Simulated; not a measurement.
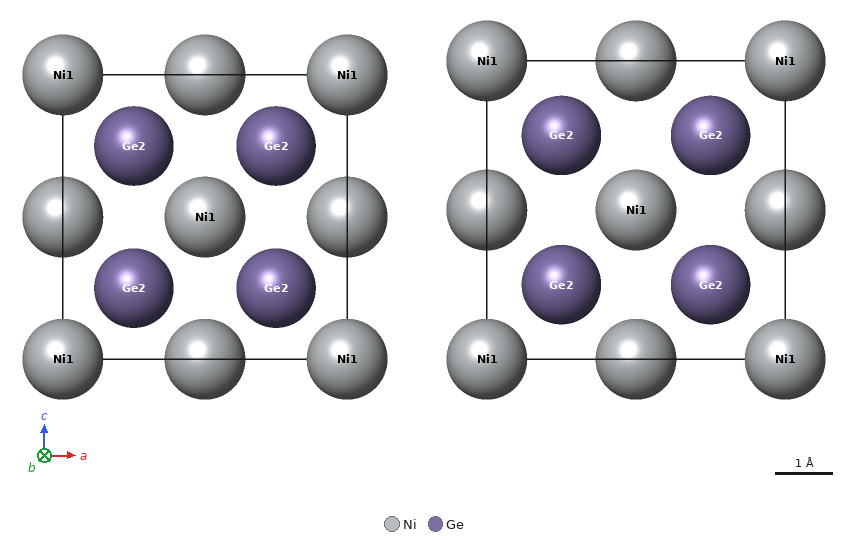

Two geometries of crystalline NiGe (built on the zinc blende type) (coarse preliminary run), drawn at one scale. One is the start of a relaxation, the other its converged end. Style: spheres-only. Shown: the conventional cell (4 times the calculation's cell), along the b axis. Lengths and directions refer to the drawn axes.

Computed with an electronic-structure code, DFT PBE, scalar-relativistic, plane waves, PAW. (plane-wave cutoff 420 eV; k-point mesh 6 × 6 × 6; occupations gaussian; smearing width 0.1 eV; no spin polarisation; cell and atoms relaxed; force threshold 0.05 eV/Å; at most 80 steps)

> Which geometry has the lower energy?

The right one is the relaxed one. The atoms keep their places relative to the cell (all moves are under 0.005 Å). The drawn cell changes as follows: a = b = c 5.076 → 5.326 Å (+4.9 %); the volume changes by +15.6 %. Near-neighbour distances that change, for instance: Ni1–Ge2 2.198 → 2.306 Å. The space group stays F-43m (No. 216). After 3 accepted moves (4 points after the start) the energy has fallen by 124 meV per atom. All forces vanish by symmetry, so only the cell relaxes. Pressure: 17.56 GPa at the start and 0.26 GPa at the end. The SCF was repeated once at an unchanged geometry on a basis and grid sized afresh for the cell, which shifted the energy by 1.4 meV per atom at most.

Run time: the PBE cell relaxation behind this (2 atoms in its input) took 2.8 s of wall time on one thread of AMD EPYC 9R45 (Zen 5), with a peak memory of 0.39 GiB. Launch command: `dft run input.yaml --threads 1 --pin off --max-ram 2560MiB --backend cpu --events-out ev --progress --plain --runs-dir out`. The host was shared, so the time is rough. The program was a development build.
